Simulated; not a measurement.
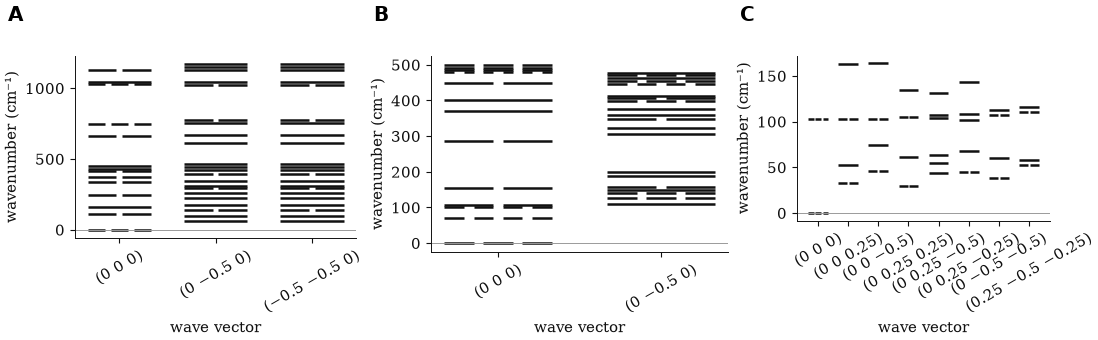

Each panel shows the phonon frequencies at several wave vectors (in fractions of the reciprocal vectors of the given cell) for one of these solids: NaI, Fm-3m (No. 225), 34.8 Å³/atom; Si, P6_3/mmc (No. 194), 20.4 Å³/atom; SiO₂, P3_121 (No. 152), 13.4 Å³/atom.

Calculation: harmonic phonon frequencies at the irreducible points of a q mesh with atoms at rest in the given cell, q in fractions of the reciprocal cell vectors, no long-range term at q = 0, imaginary frequencies are negative, the first points where there are many; plane waves with PAW datasets. Level: PBE, no spin polarisation.

**Which panel belongs to which solid?**

A is SiO₂ (modes from 0.0 to 1170.8 cm⁻¹); B is Si (modes from 0.0 to 500.7 cm⁻¹); C is NaI (modes from 0.0 to 163.9 cm⁻¹).

For Si, limits of the calculation: a crossing between the sampled k points may be missed; response not fully shown to be converged on the k mesh.

For SiO₂, limits of the calculation: vibrations at or below zero.

Cost: 3 timed runs behind this (PBE phonon) took 7.4 to 25 min of wall time each, on 1 to 4 threads of various Arm Neoverse and Intel Xeon processors. The hosts were shared, so the times are rough. The program was a development build.
